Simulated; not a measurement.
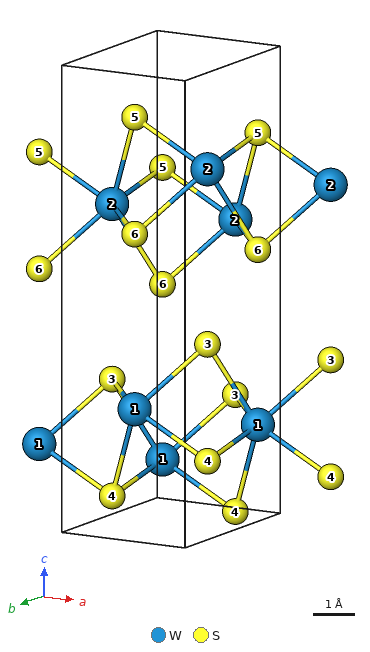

Reference structure: crystalline WS₂ (built on the 2H (MoS2) bulk type). The picture is a ball-and-stick view of the cell of the calculation, repeated 2 × 2 × 1 with one cell outlined, seen from a free direction.

Theory: DFT, HSE06, plane waves, PAW. Set-up: plane-wave cutoff 420 eV; k-point mesh 6 × 6 × 2; occupations fixed; no spin polarisation.

Now this is done to it. All lengths are scaled by −1.0 % (volume −3.0 %) and the S atoms are displaced by 0.02 Å relative to the cell: S5 0.02 Å along +c. No relaxation follows.

Predict the response.

Answer. It costs 4.9 meV per atom. Pressure: −1.2 GPa before, 1.3 GPa after. The principal stresses (compression positive) are 0.4 GPa along c and 1.8 GPa across it. The largest forces, 0.28 eV/Å, act on S3, S4, S5 and S6; on S3 it points along −c. The band gap goes from 1.57 to 1.52 eV. Among the bonded contacts that change: S–W 2.407 → 2.399 Å. The space group stays P6_3/mmc (No. 194).

Limits of the set-up: without a dispersion correction the spacing of layers or molecules that only dispersion holds together is unreliable.

Time and hardware: two timed runs behind this (HSE06 single point; inputs of 6 atoms) took 34 s of wall time each, on one NVIDIA H100 GPU, with 2 threads of AMD EPYC 7R13 (Zen 3). The hosts were shared, so the times are rough. The program was a development build.
